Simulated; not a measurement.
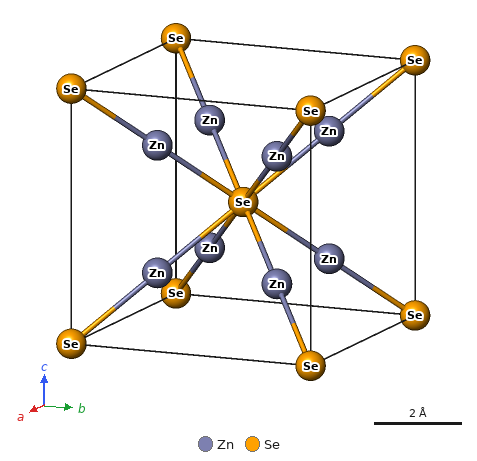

The figure gives a ball-and-stick picture of the atoms, viewed slightly off an axis. The frame is the conventional unit cell; atoms at its boundary are shown with their periodic copies. Cell: a = 6.04 Å, b = 6.04 Å, c = 6.04 Å, α = 90.00°, β = 90.00°, γ = 90.00°.

The initial geometry was a structure type filled with these elements by a generator (whether the compound takes this form wasn't checked). Earlier steps of the study may have refined or changed the cell and positions. It was run through an electronic-structure code as a DFT input.

### In words:

Chemical formula Zn4Se. Space group Im-3m (No. 229), lattice body-centred cubic. It has 10 atoms to the cell (8 Zn, 2 Se). The neighbours of Zn are two Se in a linear arrangement at about 2.6 Å. Each Se atom is coordinated by eight Zn in a cubic arrangement at about 2.6 Å. The bonds build a three-dimensional framework.

Computational set-up: DFT PBE, scalar-relativistic, plane waves, PAW, an energy cutoff of 420 eV, k-points about 0.15 Å⁻¹ apart, Gaussian smearing of 0.1 eV, no spin polarisation.

### What is the electronic character?

No gap: in this calculation bands cross the Fermi level.

### What are the atomic charges by Bader's partition?

Zn +0.17 e; Se -0.68 e.

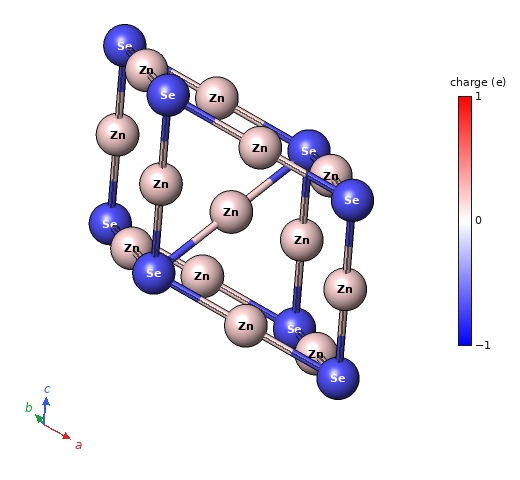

The atoms coloured by those charges. The run's cell of 5 atoms is drawn, so axes and origin can differ from the first picture.

### Has the structure come to rest?

Yes. All forces vanish to within 0.01 eV/Å. The pressure is 0.0 GPa, close to zero.

The PBE single point behind this (5 atoms in its input) took 67 s on one thread of Arm Neoverse V2, with a peak memory of 0.52 GiB. Launch command: `dft run input.yaml --threads 1 --pin off --max-ram 2560MiB --backend cpu --events-out ev --progress --plain --runs-dir out`. The host was shared, so the time is rough. The program was a development build.
